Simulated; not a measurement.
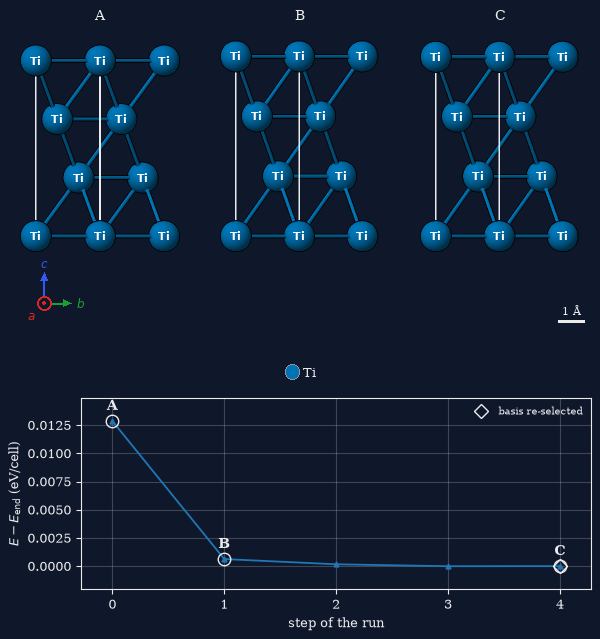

Frames of a relaxation of solid Ti (a generated structure, set up in R-3m), marked on the history of the run. The picture is a ball-and-stick view of the cell of the calculation, repeated 1 × 2 × 1 with one cell outlined, seen along the a axis.

Case: stacking ABC.

Computed with DFT PBE, scalar-relativistic, plane waves, PAW.

The input:
```yaml
crystal:
  lattice:
    - [2.9389653713, 0.0, 0.0]
    - [-1.4694826856, 2.5452186724, 0.0]
    - [0.0, 0.0, 6.9743459693]
  atoms:
    - { symbol: Ti, position: [0.0, 0.0, 0.0] }
    - { symbol: Ti, position: [0.3333333333, 0.6666666667, 0.3333333333] }
    - { symbol: Ti, position: [0.6666666667, 0.3333333333, 0.6666666667] }
basis:
  ecutwfc: 420
kpoints:
  mp_grid: { grid: [18, 18, 7] }
hamiltonian:
  xc: pbe
scf:
  occupations: { method: gaussian, width: 0.1 }
output:
  forces: true
  stress: true
  eigenvalues: true
  populations: true
relax:
  adjacent_minimum: "off"
  f_tol: 0.01
  max_steps: 45
  cell: { stress_tol: 0.05 }
```

Launched with:
```bash
dft run input.yaml --threads 1 --pin off --max-ram 2560MiB --backend cpu --events-out ev --progress --plain --runs-dir out
```

### What happens along the run?

After 3 accepted moves (4 points after the start) the energy has fallen by 12.9 meV per cell of the calculation. All forces vanish by symmetry, so only the cell relaxes. The pressure goes from −0.03 to 0.00 GPa. At 1 point the geometry stayed and the basis and grid were re-selected for the new cell (energy shift of less than 0.05 meV per cell of the calculation at most each time). The atoms keep their places relative to the cell (all moves are under 0.005 Å). The drawn cell changes at constant volume: a = b 2.939 → 2.907 Å (−1.1 %), c 6.974 → 7.124 Å (+2.2 %). Near-neighbour distances that change, for instance: Ti1–Ti1 2.939 → 2.907 Å, Ti1–Ti2 2.878 → 2.908 Å. The space group (tolerance 0.01 Å) goes from R-3m (No. 166) to Fm-3m (No. 225). The run took 3.4 min on 1 thread of Intel(R) Xeon(R) Processor @ 2.50GHz (Skylake/Cascade Lake) (shared host), peak memory 0.52 GiB. Energy changes below include the shifts from bases selected anew. From step 0 to 1: volume −0.5 %, energy −12.2 meV per cell of the calculation. From step 1 to 4: volume +0.4 %, energy −0.6 meV per cell of the calculation.

```
step  E − E(0), meV/atom  pressure, GPa  volume, Å³/atom                      note
   0                0.00          -0.03           17.390                          
   1               -4.08           0.46           17.308                          
   2               -4.24          -0.32           17.433                          
   3               -4.29          -0.01           17.382                          
   4               -4.29           0.00           17.382  same geometry, new basis
```
